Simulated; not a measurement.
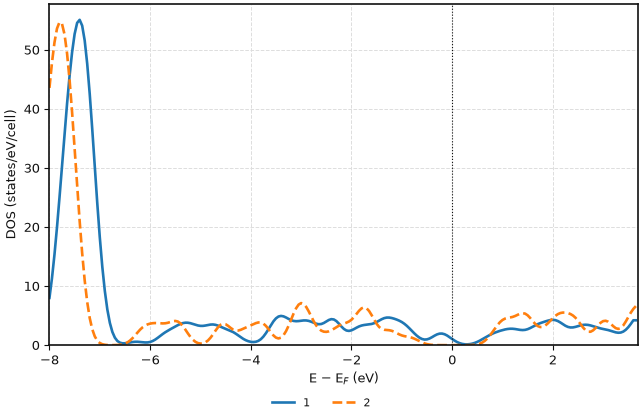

Densities of states of two runs on RbZn4As3, space group P4/mmm, 8 atoms in the cell, each from its own Fermi level, built from the levels of each run's k mesh with Gaussians 0.4 eV wide, which blur the band edges.

Input of the base run:

```
crystal:
  lattice:
    - [4.140676, 0.0, 0.0]
    - [0.0, 4.140676, 0.0]
    - [0.0, 0.0, 10.474307]
  atoms:
    - { symbol: Rb, position: [0.0, 0.0, 0.5] }
    - { symbol: Zn, position: [0.0, 0.5, 0.15487] }
    - { symbol: Zn, position: [0.5, 0.0, 0.15487] }
    - { symbol: Zn, position: [0.0, 0.5, 0.84513] }
    - { symbol: Zn, position: [0.5, 0.0, 0.84513] }
    - { symbol: As, position: [0.5, 0.5, 0.28373] }
    - { symbol: As, position: [0.5, 0.5, 0.71627] }
    - { symbol: As, position: [0.0, 0.0, 0.0] }
  symmetry: { tolerance: 0.0003 }
kpoints:
  mp_grid: { grid: [4, 4, 2], shift: [0, 0, 0] }
magnetization:
  spin_polarized: false
scf:
  occupations: { method: fermi_dirac }
hamiltonian:
  pseudopotentials: { kind: paw }
  xc: pbe
basis:
  ecutwfc: 420
output:
  forces: true
  stress: true
  eigenvalues: true
```

Run as:
```bash
dft run input.yaml --threads 1 --pin off --max-ram 2560MiB --backend cpu --events-out ev --progress --plain --runs-dir out
```

The second run changes scf.initial_density.chi_scale from the default to 0.3, magnetization from { spin_polarized: false } to { spin_polarized: true } (ferro starting moments) and kpoints.mp_grid.shift from [0, 0, 0] to [0.5, 0.5, 0.5].

Question: Which curve is the changed run?

Answer: Curve 2. The base run has no gap on its mesh; the changed run has a gap of 1.70 eV on its mesh. The shifted mesh leaves out Γ and other symmetric points, so it misses a band edge and overstates the gap.

On the base run: The structure was built from a prototype or by substitution, so it need not be a known phase. The atoms aren't at rest in this cell (largest force 0.5 eV/Å), so the relaxed material can differ.

Timing: of two timed runs behind this (inputs of 8 atoms), the shorter took 3 s of wall time and the longer 8.1 s, on one thread of AMD EPYC 9R45 (Zen 5). The hosts were shared, and the program was a development build.
